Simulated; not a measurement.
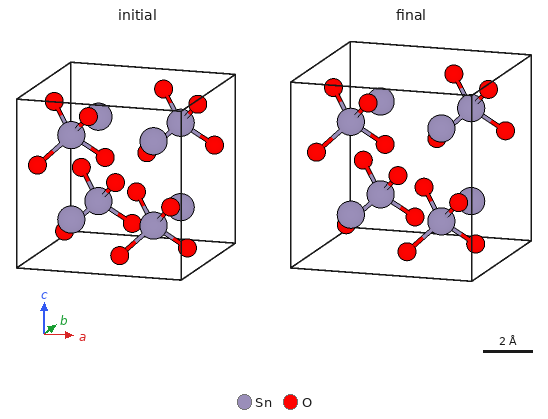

The structure of a crystal of SnO2 (a generated structure, set up in F-43m) (coarse preliminary run) before (left) and after (right) a relaxation, at one scale.

A ball-and-stick model of the conventional cell (4 times the calculation's cell), seen slightly off an axis. Lengths and directions refer to the drawn axes.

Method: DFT PBE, scalar-relativistic, plane waves, PAW.

Input
```yaml
crystal:
  lattice:
    - [0.0, 3.57440823, 3.57440823]
    - [3.57440823, 0.0, 3.57440823]
    - [3.57440823, 3.57440823, 0.0]
  atoms:
    - { symbol: Sn, position: [0.75, 0.75, 0.75] }
    - { symbol: Sn, position: [0.25, 0.25, 0.25] }
    - { symbol: O, position: [0.40480079, 0.40480079, 0.40480079] }
    - { symbol: O, position: [0.40480079, 0.40480079, 0.78559764] }
    - { symbol: O, position: [0.40480079, 0.78559764, 0.40480079] }
    - { symbol: O, position: [0.78559764, 0.40480079, 0.40480079] }
basis:
  ecutwfc: 420
kpoints:
  mp_grid: { grid: [4, 4, 4] }
hamiltonian:
  xc: pbe
scf:
  occupations: { method: gaussian, width: 0.1 }
  lower_state_search: "off"
output:
  forces: true
  stress: true
  eigenvalues: true
relax:
  adjacent_minimum: "off"
  f_tol: 0.04
  max_steps: 70
  cell: { stress_tol: 0.4 }
```

Launched with:
```bash
dft run input.yaml --threads 1 --pin off --max-ram 2560MiB --backend cpu --events-out ev --progress --plain --runs-dir out
```

What changed between the two?

The largest moves relative to the cell, 0.17 Å, are those of O3, O4, O5 and O6. O3 goes along [−1 1 −1]. Sn stays in place. The drawn cell changes as follows: a = b = c 7.149 → 7.868 Å (+10.1 %); the volume changes by +33.3 %. Some distances before and after: Sn2–O3 1.917 → 1.944 Å. The space group stays F-43m (No. 216). The energy falls by 448 meV per atom in 6 accepted moves (8 points after the start). The largest force component goes from 2.4 to 0.003 eV/Å. The pressure goes from 25.36 to 0.02 GPa. The SCF was repeated twice at an unchanged geometry on a basis and grid sized afresh for the cell, which shifted the energy by 43.2 meV per atom at most. Cost: 25 s on 1 thread of Arm Neoverse V2 (shared host), peak memory 0.34 GiB.

Limits of the set-up: without a dispersion correction the spacing of layers or molecules that only dispersion holds together is unreliable.
